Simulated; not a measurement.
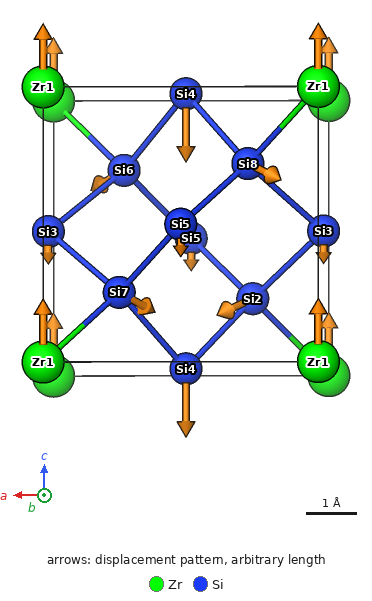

The lowest optical mode of crystalline ZrSi7 (a generated structure), space group P-43m (No. 215), at the zone centre. The orange arrows give the relative displacements of the atoms. The picture is a ball-and-stick view of the cell of the calculation, seen from a free direction.

The calculation used an electronic-structure code, DFT PBEsol, scalar-relativistic, plane waves, PAW. Settings: plane-wave cutoff 420 eV; k-point mesh 6 × 6 × 6; occupations fermi dirac; smearing width 0.15 eV; no spin polarisation.

The frequencies depend somewhat on the k-mesh and the smearing.

**Is the structure stable against all modes at this point?**

Yes: this softest mode has a real frequency, and so have all others here. That speaks for this wave vector alone: the rest of the zone isn't judged here. This is the T₂ mode (triply degenerate; one member of the set is drawn) at 41 cm⁻¹, the lowest optical level, infrared- and Raman-active by symmetry. It mainly bends the Si–Zr, Si–Si bonds; the kinetic energy is shared as Si 59 %, Zr 41 %. In this calculation the crystal has no gap, so free carriers would screen its infrared response.

The PBEsol phonon run behind this took 40 s (wall time) on 4 threads of Intel Xeon 6975P-C (Granite Rapids), with a peak memory of 2.4 GiB. Command: `dft run input.yaml --threads 4 --pin off --max-ram 12288MiB --backend cpu --events-out ev --progress --plain --runs-dir out`. The host was shared, so the time is rough. The program was a development build.
